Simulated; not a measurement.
**Run report: LaC$_{2}$, density-of-states calculation (part 2 of 2)**

Continued. System: LaC$_{2}$ (I4/mmm, 3 atoms in the cell). Method: DFT PBE+U by linear response, scalar-relativistic, plane waves, PAW, no spin polarisation; cutoff 420 eV, 10×10×10 k-mesh, Gaussian smearing of 0.05 eV. It belongs to a series of runs on one base structure; here: U by self-consistent.

Geometry of the input (Å; fractional positions):
```
-1.9687  1.9687  3.2805
1.9687  -1.9687  3.2805
1.9687  1.9687  -3.2805
La 0.0000  0.0000  0.0000
C  0.4013  0.4013  -0.0000
C  0.5987  0.5987  0.0000
```

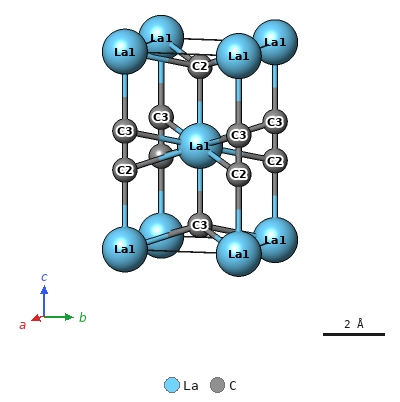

Figure 1. The input geometry (ball-and-stick view of the cell 2 times as large as that of the calculation, set on its symmetry axes, seen slightly off an axis; atoms are numbered from 1 in the order of the input).

The program's output, continued
```
SCF iter   1: F=—  HF=-6752.240533 eV  |F-HF|=—  |Δ(HF+E_count)|=         —  Δρ=1.43e-3  dr2=1.44e-3  ethr=1.59e-5  ⟨swp⟩=7.9  Hψ=13090  notcnv=0
preconditioner: auto → Kerker (q_TF=auto, 2.315 Å⁻¹)  [metal: Δε(μ)=0.038 eV  Ē_g=11.992 eV  σ=0.050 eV  W_gap=0.40  n_scr=14 (ndim 8)  ℏωp=21.5 eV  f_vac=0.000  D(μ)=1.42/eV (n_scr^D=10)]
SCF iter   2: F=—  HF=-6752.240140 eV  |F-HF|=—  |Δ(HF+E_count)|=   3.92e-4  Δρ=7.13e-4  dr2=3.58e-4  ethr=7.57e-6  ⟨swp⟩=4.4  Hψ=3586  notcnv=0  defer=8
iter 3 solved again at ethr=1.22e-7 eV; its pass at ethr=1.88e-6 eV (dr2=2.32e-5 eV) is discarded
SCF iter   3: F=—  HF=-6752.240037 eV  |F-HF|=—  |Δ(HF+E_count)|=   1.03e-4  Δρ=2.03e-4  dr2=2.39e-5  ethr=1.22e-7  ⟨swp⟩=2.3  Hψ=7733  notcnv=0  defer=1
SCF iter   4: F=—  HF=-6752.240036 eV  |F-HF|=—  |Δ(HF+E_count)|=   1.00e-6  Δρ=1.17e-4  dr2=1.06e-5  ethr=1.22e-7  ⟨swp⟩=4.3  Hψ=3722  notcnv=0
SCF iter   5: F=—  HF=-6752.240034 eV  |F-HF|=—  |Δ(HF+E_count)|=   2.31e-6  Δρ=6.59e-5  dr2=3.54e-6  ethr=5.57e-8  ⟨swp⟩=2.0  Hψ=2826  notcnv=0
SCF iter   6: F=—  HF=-6752.240033 eV  |F-HF|=—  |Δ(HF+E_count)|=   3.63e-7  Δρ=1.96e-5  dr2=3.19e-7  ethr=1.86e-8  ⟨swp⟩=4.1  Hψ=3789  notcnv=0
SCF iter   7: F=—  HF=-6752.240033 eV  |F-HF|=—  |Δ(HF+E_count)|=   5.11e-8  Δρ=9.48e-6  dr2=7.98e-8  ethr=1.68e-9  ⟨swp⟩=3.2  Hψ=3208  notcnv=0
SCF iter   8: F=—  HF=-6752.240033 eV  |F-HF|=—  |Δ(HF+E_count)|=   1.32e-8  Δρ=2.89e-6  dr2=7.38e-9  ethr=4.20e-10  ⟨swp⟩=3.9  Hψ=3375  notcnv=0
SCF iter   9: F=—  HF=-6752.240033 eV  |F-HF|=—  |Δ(HF+E_count)|=  5.75e-10  Δρ=2.79e-7  dr2=4.68e-11  ethr=3.88e-11  ⟨swp⟩=4.3  Hψ=3883  notcnv=0
SCF iter  10: F=-6752.240033 eV  HF=-6752.240033 eV  |F-HF|=1.82e-12  |Δ(HF+E_count)|=  5.37e-11  Δρ=4.74e-8  dr2=1.90e-12  ethr=1.00e-12  ⟨swp⟩=4.5  Hψ=3889  notcnv=0
SCF 3 converged in 10 iterations: F = -6752.240033 eV  dr2 = 1.90e-12
NSCF: frozen V_eff on 102 k-points
NSCF: frozen V_eff on 564 k-points
DFPT response loops at q = (0, -0.5, 0) (fractional): mixed as the last ones told, above
NSCF: frozen V_eff on 342 k-points
DFPT response loops at q = (0, 0, -0.5) (fractional): mixed as the last ones told, above
NSCF: frozen V_eff on 102 k-points
DFPT response loops at q = (0, 0, 0) (fractional): mixed as the last ones told, above
NSCF: frozen V_eff on 204 k-points
DFPT response loops at q = (-0.5, -0.5, -0.5) (fractional): mixed as the last ones told, above
LR-U cycle 3: largest |computed − input| of the U and V asked for = 0.3188 eV
LR-U cycle 4: input U_eff = [3.001] eV
iter 1 solved again at ethr=7.23e-6 eV; its pass at ethr=1.00e-1 eV (dr2=1.37e-3 eV) is discarded
SCF iter   1: F=—  HF=-6752.218857 eV  |F-HF|=—  |Δ(HF+E_count)|=         —  Δρ=4.12e-4  dr2=1.14e-4  ethr=7.23e-6  ⟨swp⟩=9.3  Hψ=13904  notcnv=1
preconditioner: auto → Kerker (q_TF=auto, 2.315 Å⁻¹)  [metal: Δε(μ)=0.043 eV  Ē_g=12.120 eV  σ=0.050 eV  W_gap=0.44  n_scr=14 (ndim 8)  ℏωp=21.5 eV  f_vac=0.000  D(μ)=1.36/eV (n_scr^D=10)]
SCF iter   2: F=—  HF=-6752.218828 eV  |F-HF|=—  |Δ(HF+E_count)|=   2.93e-5  Δρ=2.19e-4  dr2=3.50e-5  ethr=6.01e-7  ⟨swp⟩=2.7  Hψ=2953  notcnv=0
SCF iter   3: F=—  HF=-6752.218819 eV  |F-HF|=—  |Δ(HF+E_count)|=   8.85e-6  Δρ=8.00e-5  dr2=4.15e-6  ethr=1.84e-7  ⟨swp⟩=4.3  Hψ=4223  notcnv=0
iter 4 solved again at ethr=2.06e-9 eV; its pass at ethr=2.18e-8 eV (dr2=3.91e-7 eV) is discarded
SCF iter   4: F=—  HF=-6752.218819 eV  |F-HF|=—  |Δ(HF+E_count)|=   7.05e-7  Δρ=2.42e-5  dr2=4.36e-7  ethr=2.06e-9  ⟨swp⟩=3.6  Hψ=6724  notcnv=0
SCF iter   5: F=—  HF=-6752.218819 eV  |F-HF|=—  |Δ(HF+E_count)|=   1.18e-8  Δρ=1.73e-5  dr2=2.58e-7  ethr=2.06e-9  ⟨swp⟩=2.0  Hψ=2820  notcnv=0
SCF iter   6: F=—  HF=-6752.218818 eV  |F-HF|=—  |Δ(HF+E_count)|=   5.72e-8  Δρ=3.28e-6  dr2=9.70e-9  ethr=1.36e-9  ⟨swp⟩=3.4  Hψ=3266  notcnv=0
SCF iter   7: F=—  HF=-6752.218819 eV  |F-HF|=—  |Δ(HF+E_count)|=   3.89e-9  Δρ=1.43e-6  dr2=1.86e-9  ethr=5.11e-11  ⟨swp⟩=4.8  Hψ=4703  notcnv=0
SCF iter   8: F=—  HF=-6752.218819 eV  |F-HF|=—  |Δ(HF+E_count)|=  4.37e-10  Δρ=7.90e-7  dr2=5.81e-10  ethr=9.76e-12  ⟨swp⟩=2.1  Hψ=2835  notcnv=0
SCF iter   9: F=-6752.218818 eV  HF=-6752.218818 eV  |F-HF|=2.73e-12  |Δ(HF+E_count)|=  1.01e-10  Δρ=5.03e-8  dr2=8.93e-13  ethr=3.06e-12  ⟨swp⟩=4.1  Hψ=3604  notcnv=0
Converged-ψ floor refinement (derivative, response, wavefunction or occupation consumer): ⟨swp⟩=2.2  Hψ=2843  notcnv=0
SCF 4 converged in 9 iterations: F = -6752.218818 eV  dr2 = 8.93e-13
NSCF: frozen V_eff on 102 k-points
NSCF: frozen V_eff on 564 k-points
DFPT response loops at q = (0, -0.5, 0) (fractional): mixed as the last ones told, above
NSCF: frozen V_eff on 342 k-points
DFPT response loops at q = (0, 0, -0.5) (fractional): mixed as the last ones told, above
NSCF: frozen V_eff on 102 k-points
DFPT response loops at q = (0, 0, 0) (fractional): mixed as the last ones told, above
NSCF: frozen V_eff on 204 k-points
DFPT response loops at q = (-0.5, -0.5, -0.5) (fractional): mixed as the last ones told, above
LR-U cycle 4: largest |computed − input| of the U and V asked for = 0.0871 eV
LR-U cycle 5: input U_eff = [2.914] eV
iter 1 solved again at ethr=7.36e-6 eV; its pass at ethr=1.00e-1 eV (dr2=1.40e-3 eV) is discarded
SCF iter   1: F=—  HF=-6752.224516 eV  |F-HF|=—  |Δ(HF+E_count)|=         —  Δρ=1.15e-4  dr2=9.83e-6  ethr=7.36e-6  ⟨swp⟩=9.0  Hψ=13838  notcnv=1
preconditioner: auto → Kerker (q_TF=auto, 2.315 Å⁻¹)  [metal: Δε(μ)=0.041 eV  Ē_g=12.086 eV  σ=0.050 eV  W_gap=0.43  n_scr=14 (ndim 8)  ℏωp=21.5 eV  f_vac=0.000  D(μ)=1.38/eV (n_scr^D=10)]
SCF iter   2: F=—  HF=-6752.224519 eV  |F-HF|=—  |Δ(HF+E_count)|=   2.61e-6  Δρ=5.40e-5  dr2=1.81e-6  ethr=5.18e-8  ⟨swp⟩=4.5  Hψ=4128  notcnv=0
iter 3 solved again at ethr=5.22e-10 eV; its pass at ethr=9.50e-9 eV (dr2=9.92e-8 eV) is discarded
SCF iter   3: F=—  HF=-6752.224518 eV  |F-HF|=—  |Δ(HF+E_count)|=   6.22e-7  Δρ=1.26e-5  dr2=9.39e-8  ethr=5.22e-10  ⟨swp⟩=4.4  Hψ=7088  notcnv=0
SCF iter   4: F=—  HF=-6752.224518 eV  |F-HF|=—  |Δ(HF+E_count)|=   1.63e-8  Δρ=3.81e-6  dr2=8.67e-9  ethr=4.94e-10  ⟨swp⟩=3.1  Hψ=3299  notcnv=0
SCF iter   5: F=—  HF=-6752.224518 eV  |F-HF|=—  |Δ(HF+E_count)|=   3.17e-9  Δρ=9.58e-7  dr2=6.33e-10  ethr=4.56e-11  ⟨swp⟩=3.9  Hψ=3368  notcnv=0
SCF iter   6: F=—  HF=-6752.224518 eV  |F-HF|=—  |Δ(HF+E_count)|=  4.03e-10  Δρ=2.60e-7  dr2=4.80e-11  ethr=3.33e-12  ⟨swp⟩=4.0  Hψ=3869  notcnv=0
SCF iter   7: F=-6752.224518 eV  HF=-6752.224518 eV  |F-HF|=1.82e-12  |Δ(HF+E_count)|=  2.46e-11  Δρ=6.13e-8  dr2=1.60e-12  ethr=1.00e-12  ⟨swp⟩=2.6  Hψ=2900  notcnv=0
SCF 5 converged in 7 iterations: F = -6752.224518 eV  dr2 = 1.60e-12
NSCF: frozen V_eff on 102 k-points
NSCF: frozen V_eff on 564 k-points
DFPT response loops at q = (0, -0.5, 0) (fractional): mixed as the last ones told, above
NSCF: frozen V_eff on 342 k-points
DFPT response loops at q = (0, 0, -0.5) (fractional): mixed as the last ones told, above
NSCF: frozen V_eff on 102 k-points
DFPT response loops at q = (0, 0, 0) (fractional): mixed as the last ones told, above
NSCF: frozen V_eff on 204 k-points
DFPT response loops at q = (-0.5, -0.5, -0.5) (fractional): mixed as the last ones told, above
LR-U cycle 5: largest |computed − input| of the U and V asked for = 0.0236 eV
LR-U cycle 6: input U_eff = [2.937] eV
iter 1 solved again at ethr=7.14e-6 eV; its pass at ethr=1.00e-1 eV (dr2=1.36e-3 eV) is discarded
SCF iter   1: F=—  HF=-6752.222960 eV  |F-HF|=—  |Δ(HF+E_count)|=         —  Δρ=2.97e-5  dr2=4.09e-7  ethr=7.14e-6  ⟨swp⟩=9.1  Hψ=13881  notcnv=1
eigensolver tolerance schedule: the retry pair's looser diagonalisation over-reported the residual by 3319.37 of it (diagonalisation noise at 0.31 of the residual, at the tolerance the schedule requests for it); recorded, not acted on — ethr = c·dr2/N_el stays at c = 1.0e-1
preconditioner: auto → Kerker (q_TF=auto, 2.315 Å⁻¹)  [metal: Δε(μ)=0.042 eV  Ē_g=12.095 eV  σ=0.050 eV  W_gap=0.44  n_scr=14 (ndim 8)  ℏωp=21.5 eV  f_vac=0.000  D(μ)=1.37/eV (n_scr^D=10)]
SCF iter   2: F=—  HF=-6752.222964 eV  |F-HF|=—  |Δ(HF+E_count)|=   4.71e-6  Δρ=1.79e-5  dr2=2.52e-7  ethr=2.15e-9  ⟨swp⟩=5.9  Hψ=5670  notcnv=0
iter 3 solved again at ethr=9.59e-11 eV; its pass at ethr=1.33e-9 eV (dr2=1.82e-8 eV) is discarded
SCF iter   3: F=—  HF=-6752.222964 eV  |F-HF|=—  |Δ(HF+E_count)|=   8.75e-8  Δρ=5.92e-6  dr2=1.84e-8  ethr=9.59e-11  ⟨swp⟩=3.1  Hψ=6680  notcnv=0
SCF iter   4: F=—  HF=-6752.222964 eV  |F-HF|=—  |Δ(HF+E_count)|=   4.42e-9  Δρ=2.62e-6  dr2=4.19e-9  ethr=9.59e-11  ⟨swp⟩=2.0  Hψ=2821  notcnv=0
SCF iter   5: F=—  HF=-6752.222964 eV  |F-HF|=—  |Δ(HF+E_count)|=  3.82e-11  Δρ=8.76e-7  dr2=3.50e-10  ethr=2.21e-11  ⟨swp⟩=4.0  Hψ=3959  notcnv=0
SCF iter   6: F=—  HF=-6752.222964 eV  |F-HF|=—  |Δ(HF+E_count)|=  1.46e-11  Δρ=3.49e-7  dr2=5.43e-11  ethr=1.84e-12  ⟨swp⟩=3.5  Hψ=3538  notcnv=0
SCF iter   7: F=—  HF=-6752.222964 eV  |F-HF|=—  |Δ(HF+E_count)|=  9.09e-12  Δρ=1.67e-7  dr2=1.17e-11  ethr=1.00e-12  ⟨swp⟩=2.0  Hψ=2820  notcnv=0
SCF iter   8: F=-6752.222964 eV  HF=-6752.222964 eV  |F-HF|=0.00e0  |Δ(HF+E_count)|=    0.00e0  Δρ=3.02e-8  dr2=6.13e-13  ethr=1.00e-12  ⟨swp⟩=2.0  Hψ=2820  notcnv=0
SCF 6 converged in 8 iterations: F = -6752.222964 eV  dr2 = 6.13e-13
NSCF: frozen V_eff on 102 k-points
NSCF: frozen V_eff on 564 k-points
DFPT response loops at q = (0, -0.5, 0) (fractional): mixed as the last ones told, above
NSCF: frozen V_eff on 342 k-points
DFPT response loops at q = (0, 0, -0.5) (fractional): mixed as the last ones told, above
NSCF: frozen V_eff on 102 k-points
DFPT response loops at q = (0, 0, 0) (fractional): mixed as the last ones told, above
NSCF: frozen V_eff on 204 k-points
DFPT response loops at q = (-0.5, -0.5, -0.5) (fractional): mixed as the last ones told, above
LR-U cycle 6: largest |computed − input| of the U and V asked for = 0.0064 eV
LR-U result after 6 cycle(s), on the 2×2×2 q mesh at shift [0, 0, 0]:
  orbit [0]: n₀ = 0.1331, χ₀ = -0.0452 eV⁻¹, χ = -0.0399 eV⁻¹, U = 2.931 eV (written back: yes)
  q = [0.0000, 0.0000, 0.0000], weight 0.1250: sites [0] shifted on 102 pairs of k-points with 22 bands, 5 passes, the loops' stops and last bands leave some 4.1e-6 eV⁻¹ in χ
  q = [0.0000, 0.0000, -0.5000], weight 0.2500: sites [0] shifted on 171 pairs of k-points with 22 bands, 5 passes, the loops' stops and last bands leave some 4.2e-6 eV⁻¹ in χ
  q = [0.0000, -0.5000, 0.0000], weight 0.5000: sites [0] shifted on 282 pairs of k-points with 22 bands, 6 passes, the loops' stops and last bands leave some 4.1e-6 eV⁻¹ in χ
  q = [-0.5000, -0.5000, -0.5000], weight 0.1250: sites [0] shifted on 102 pairs of k-points with 22 bands, 5 passes, the loops' stops and last bands leave some 4.7e-6 eV⁻¹ in χ
SCF iter   1: F=—  HF=-6753.042367 eV  |F-HF|=—  |Δ(HF+E_count)|=         —  Δρ=7.36e-2  dr2=2.94e0  ethr=3.10e-3  ⟨swp⟩=4.1  Hψ=6593  notcnv=0
preconditioner: auto → Kerker (q_TF=auto, 2.315 Å⁻¹)  [metal: Δε(μ)=0.018 eV  Ē_g=12.724 eV  σ=0.050 eV  W_gap=0.19  n_scr=14 (ndim 8)  ℏωp=21.5 eV  f_vac=0.000  D(μ)=1.18/eV (n_scr^D=10)]
SCF iter   2: F=—  HF=-6752.386582 eV  |F-HF|=—  |Δ(HF+E_count)|=   6.56e-1  Δρ=3.63e-2  dr2=6.03e-1  ethr=3.10e-3  ⟨swp⟩=2.6  Hψ=3313  notcnv=0  defer=41
SCF iter   3: F=—  HF=-6752.222780 eV  |F-HF|=—  |Δ(HF+E_count)|=   1.64e-1  Δρ=7.61e-3  dr2=2.69e-2  ethr=3.10e-3  ⟨swp⟩=2.5  Hψ=2377  notcnv=0  defer=41
SCF iter   4: F=—  HF=-6752.222770 eV  |F-HF|=—  |Δ(HF+E_count)|=   9.68e-6  Δρ=1.57e-3  dr2=1.79e-3  ethr=1.41e-4  ⟨swp⟩=3.2  Hψ=3399  notcnv=0  defer=38
SCF iter   5: F=—  HF=-6752.223353 eV  |F-HF|=—  |Δ(HF+E_count)|=   5.83e-4  Δρ=4.12e-4  dr2=7.90e-5  ethr=9.43e-6  ⟨swp⟩=2.0  Hψ=2306  notcnv=0  defer=38
SCF iter   6: F=—  HF=-6752.223384 eV  |F-HF|=—  |Δ(HF+E_count)|=   3.05e-5  Δρ=7.89e-5  dr2=2.73e-6  ethr=4.16e-7  ⟨swp⟩=2.2  Hψ=2180  notcnv=0  defer=38
SCF iter   7: F=-6752.223386 eV  HF=-6752.223386 eV  |F-HF|=7.94e-8  |Δ(HF+E_count)|=   2.35e-6  Δρ=1.40e-5  dr2=6.02e-8  ethr=5.26e-10  ⟨swp⟩=10.1  Hψ=12188  notcnv=0
SCF 7 converged in 7 iterations: F = -6752.223386 eV  dr2 = 6.02e-8
SCF converged after 7 iterations
Free energy (F): -6752.223386 eV
Harris-Foulkes:  -6752.223386 eV  (|F-HF|=7.94e-8)
Internal energy: -6752.221668 eV  (E = F + TS)
E sigma→0 (E₀):  -6752.222527 eV
Entropy (-TS):   -0.001719 eV (-0.573 meV/atom)
Fermi energy:    10.565881 eV
--- Per-component energies (eV) ---
  E_band       = -28.068561
  E_kinetic    = 365.974071
  E_local      = -509.190739  (includes V_loc(G=0)·N_el)
  E_nonlocal   = 150.027497
  E_hartree    = 152.926875
  E_xc         = -234.889874
  E_vxc        = -265.670570  (∫ρ·V_xc dr)
  E_hubbard    = 0.192569  (on-site DFT+U / exact-exchange correction)
  E_vhub       = 0.189892  (the Hubbard potential's part of the band-sum identity)
  E_paw        = -5613.379342  (= ΣΔE_a)
  E_vpaw       = -75.252624  (= ΣTr[D̂ρ^β])
  E_aug_tail   = 0.000013  (compensation charges beyond the density's cutoff)
  E_ewald      = -1063.882738
  E_smearing   = -0.001719  (= −TS)
  E_closure    = 0.000000  (closes the sum)
  Σ components = -6752.223386   (vs F -6752.223386, Δ=0.00e0)
--- Forces (eV/Å), atoms counted from 1 ---
  atom   1  La     0.00000000     0.00000000    -0.00000000
  atom   2  C      0.00000000    -0.00000000     0.09082183
  atom   3  C      0.00000000    -0.00000000    -0.09082183
  max |Σ_I F_I| component: 2.78e-17 eV/Å
--- Stress (GPa, compression-positive) ---
        1.341114       0.000000       0.000000
        0.000000       1.341114       0.000000
        0.000000       0.000000       1.980842
  P = ⅓ Tr σ = 1.5544 GPa (15.544 kbar)
--- Band table (eV; the first three rows and the last of 102) ---
  k-point 0: bands = ["-22.2227", "-5.7133", "-5.7133", "-5.5751", "-4.2451", "5.5689", "5.6812", "7.3769", "7.3769", "10.3541", "10.3541", "11.0162", "13.0870", "13.4810"]
  k-point 1: bands = ["-22.2115", "-5.9908", "-5.7574", "-5.5950", "-3.9142", "5.4800", "5.7082", "6.8667", "7.3185", "10.0426", "10.8031", "11.4388", "13.3786", "13.6230"]
  k-point 2: bands = ["-22.1822", "-6.3659", "-5.8710", "-5.6479", "-3.5138", "5.3426", "5.6404", "6.4382", "7.2555", "9.3989", "11.9248", "12.4631", "13.5767", "13.8451"]
  k-point 101: bands = ["-22.1624", "-6.2782", "-5.8680", "-5.8680", "-4.1570", "4.9941", "7.1622", "7.1622", "7.7728", "9.7678", "13.7991", "13.8774", "13.9063", "13.9063"]
Occupation matrices written to [file]
--- Löwdin populations: 3 sites ---
  site symbol       q [e]
     0     La     10.3123
     1      C      4.3165
     2      C      4.3165
  spilling = 0.002878 (of n_electrons = 19.000000)
--- Occupation matrices: 1 shell (run DFT+U table (all-electron-ortho-atomic); ε = 3.34e-4) ---
  La0 f_4F: site group D4h (4/mmm)
  La0 f_4F -      Tr n = 0.0666  λ = 0.004 0.005 0.005 0.008 0.010 0.010 0.024  [z(x2-y2) 1.00 B2u(1.00) | 2× xz2 0.31 Eu(1.00) | xyz 1.00 B1u(1.00) | 2× x(x2-3y2) 0.31 Eu(1.00) | z3 1.00 A2u(1.00)]
  Tr n, λ and their labels are of the run-group-symmetrised matrices; stabiliser: 32 of 32 elements of G0×{1,Θ} (closed), max defect 4.6e-17 at τ = 7.1e-5
```

File populations.tsv
```
# site	symbol	l	j	q
# orbitals = lowdin
# n_electrons = 19.000000
# spilling = 0.002878
# projection_atom_La: [Kr 4d10] 4f0 5s2 5p6 5d1 6s2
# projection_atom_C: [He] 2s2 2p2
0	La	0_5S	-	1.935902
0	La	0_6S	-	0.374477
0	La	1_5P	-	5.961680
0	La	2_5D	-	1.890496
0	La	3_4F	-	0.149756
1	C	0_2S	-	1.226471
1	C	1_2P	-	3.090035
2	C	0_2S	-	1.226471
2	C	1_2P	-	3.090035
```

Summary

| quantity | value |
| --- | --- |
| outcome | converged |
| space group (tolerance 0.01 Å) | I4/mmm (139) |
| electrons treated | 19 |
| free energy | −6752.2234 eV |
| Fermi energy | 10.566 eV |
| gap on the k-point mesh | none (metallic) |
| pressure | 1.55 GPa |
| largest force (length of the vector) | 0.091 eV/Å |
| hardware | 4 threads of Intel Xeon (Granite Rapids), 16 GiB of memory available, shared host |
| wall time | 84 s (CPU time 5.2 min) |
| peak memory | 1.1 GiB |

Notes

Warnings of the run: the SCF threshold is looser than advised for the printed stress.
